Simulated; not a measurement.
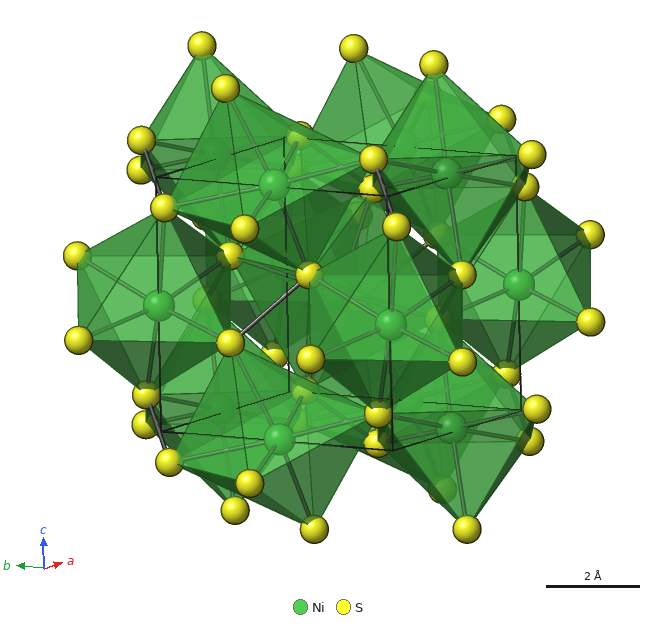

Structure drawing (polyhedral), viewed from a general direction. Lines trace the edges of the unit cell. Some neighbours outside the box are added.

NiS$_{2}$, a = 5.45 Å, b = 5.79 Å, c = 5.66 Å, α = 91.15°, β = 92.14°, γ = 91.18°.

The numbers come from DFT, PAW plane waves, PBEsol, using plane-wave cutoff 420 eV, the zone sampled with 4×3×3 points, Fermi-Dirac smearing of 0.1 eV, collinear spins.

How large a gap does the method give, if there is one?

Answer. No gap: in this calculation bands cross the Fermi level.

Which way would the volume go on relaxing?

Answer. The computed pressure is -5.0 GPa (stretched: it would shrink). The stress isn't hydrostatic: its largest component is 7.4 GPa in size.

The model is a generated cell, made by substituting some atoms of a known structure, with the atoms shaken; its atoms and cell weren't optimised. It went into a calculation with the program.

At this level of theory the cell isn't at rest (stretched, at -5 GPa and force components up to 1.4 eV/Å), so its distances can differ from those at equilibrium, the more so the softer the solid.

Run time: the run behind this (12 atoms in its input) needed 3.8 min on 2 threads (processor not recorded). The program was a development build.
